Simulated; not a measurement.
GaAs

```
Ga As
1.0
     4.02667    0.00000    0.00000
    -2.01333    3.48720    0.00000
     0.00000    0.00000   33.49817
Ga As
2 2
Cartesian
  0.0000 0.0000 8.0670
  0.0000 0.0000 10.9331
  0.0000 2.3248 7.3803
  2.0134 1.1624 11.6195
```

A structure generated by program, which may or may not match a known phase.

Method: DFT PBE, scalar-relativistic, plane waves, PAW.

The density is the valence pseudo-density of a PAW calculation; it isn't the true density close to the nuclei.

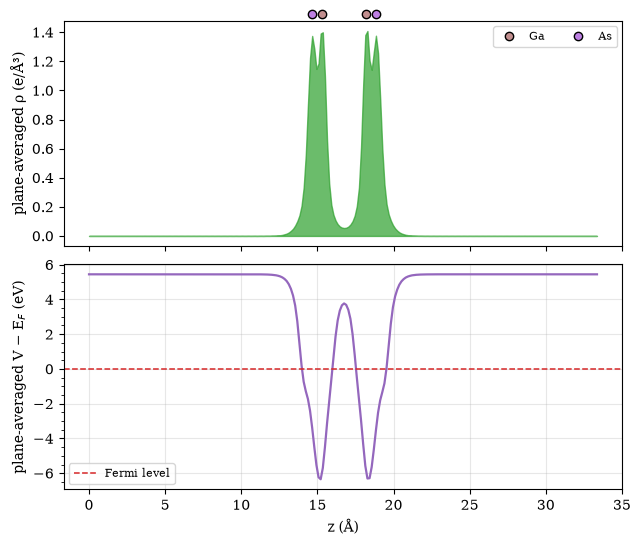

Figure 1. Plane average of the electrostatic potential energy of an electron and of the valence electron density across the slab. Circles mark the heights of the atoms.

### How far below the vacuum level is the Fermi level?

The potential is flat in the vacuum, 5.44 eV above the Fermi level; this is the work function, the same on both faces.

### What are the slab's thickness and the vacuum gap?

The outermost nuclei are 4.2 Å apart, in 4 atomic planes; the rest of the cell's height, 29.3 Å, is vacuum.

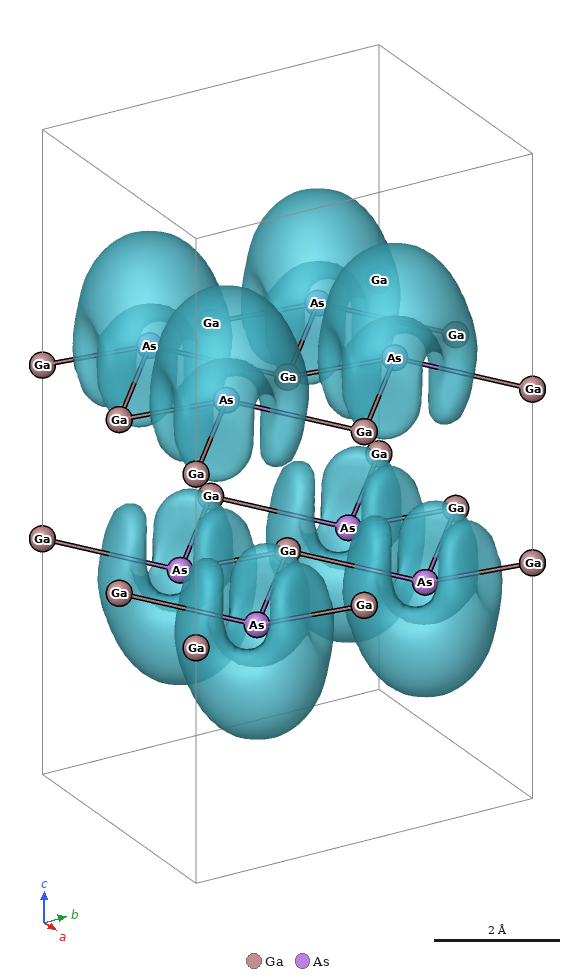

Figure 2. Isosurface of the electron localisation function at 0.65 (cyan), seen slightly off an axis. Core shells and regions of very low density are left out. Sticks mark near contacts.

### Describe the localisation domains.

The surface consists of two regions on As in which the atom's valence shell and bonds are merged, counted in one cell of 4 atoms. Counts are for one cell; the picture repeats the cell along the surface. Profiles from the grid: Ga–As (2.42 Å): the ELF is about 0.70 at the midpoint.

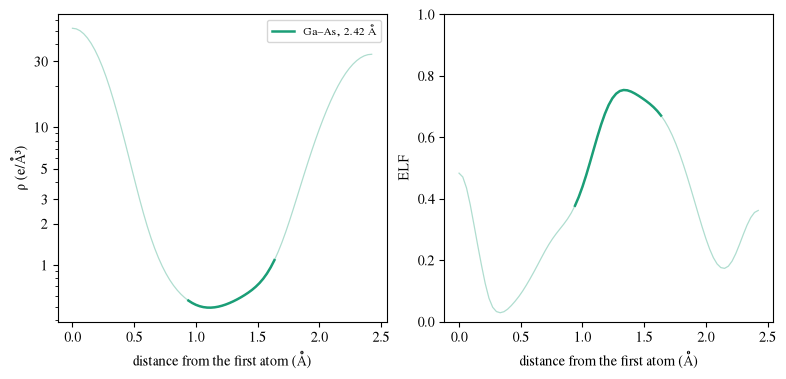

Figure 3. Valence pseudo-density and ELF along straight lines between neighbouring atoms. Thin, pale parts lie inside the atomic spheres.

### What can be read from the curves?

Ga–As (2.42 Å): ρ at the midpoint is about 0.51 e/Å³; the ELF is about 0.70 at the midpoint.

### Does the calculation make it a metal, or give it a gap?

It is metallic or semimetallic at this level of theory: no gap opens.

### What Bader charges does the calculation give?

Electrons move from Ga towards As. Bader charges: Ga +0.52 and As −0.52 e.

Cost: the PBE single point behind this (4 atoms in its input) took 3.1 min on one thread of Arm Neoverse N1, with a peak memory of 0.81 GiB. The command was `dft run input.yaml --threads 1 --pin off --max-ram 2560MiB --backend cpu --events-out ev --progress --plain --runs-dir out`. The host was shared with other jobs. The program was a development build.
